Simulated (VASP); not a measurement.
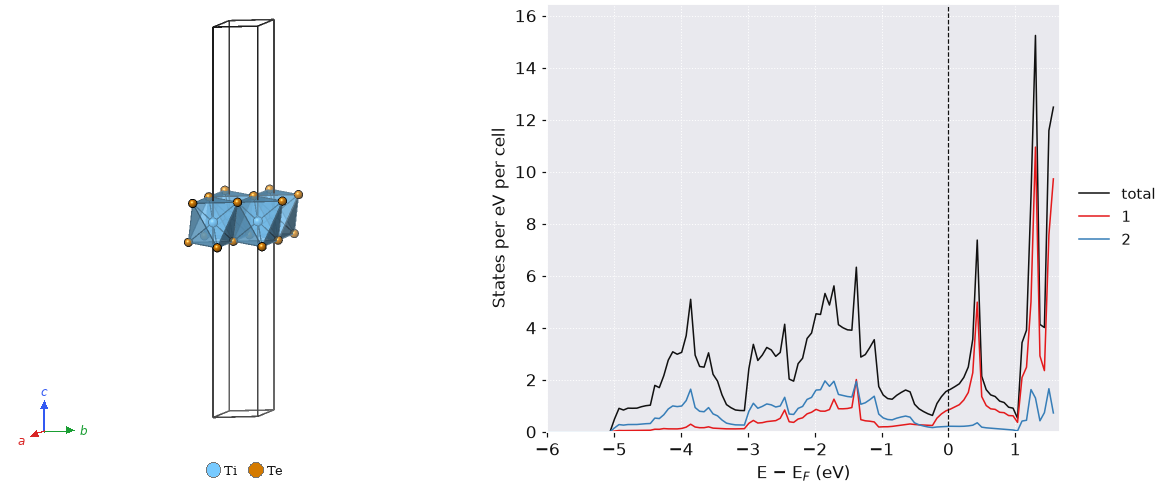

Density of states, beside the structure. Energies are counted from the Fermi level. The partial curves are projected inside the PAW spheres; the rest of the total lies in parts that aren't drawn and between the spheres.

System: a single 1T layer of TiTe₂, 3 atoms in the cell.

Level of theory: PBE with D3(BJ) dispersion, VASP PAW PBE potentials, release 64 (Ti_sv, Te), no spin polarisation, no spin-orbit coupling, 15×15×1 k mesh in the self-consistent step, 520 eV cutoff, Gaussian smearing of 0.1 eV; code VASP 6.6.1.

> The numbered curves are projections. Which is which? The candidates: Te p, Ti d.

1 is Ti d; 2 is Te p.

> What is the density of states at the Fermi level?

It is a metal. The density of states is about 1.6 per eV and cell at the Fermi level (mean within 0.1 eV) and changes fast nearby: within 0.3 eV it runs from 0.63 to 2.5 per eV and cell.

The density of states was taken on a 23×23×1 mesh with the tetrahedron method. Spin-orbit coupling is left out, which matters for Te. The cell was built by a generator and needn't be a form met in nature.

Timing: the VASP run behind this (3 atoms in its input) took 8 min of wall time on one MPI rank of Intel Xeon 6975P-C (Granite Rapids). Command: `mpirun -np 1 vasp_std > vasp.out`. The host was shared with other jobs.
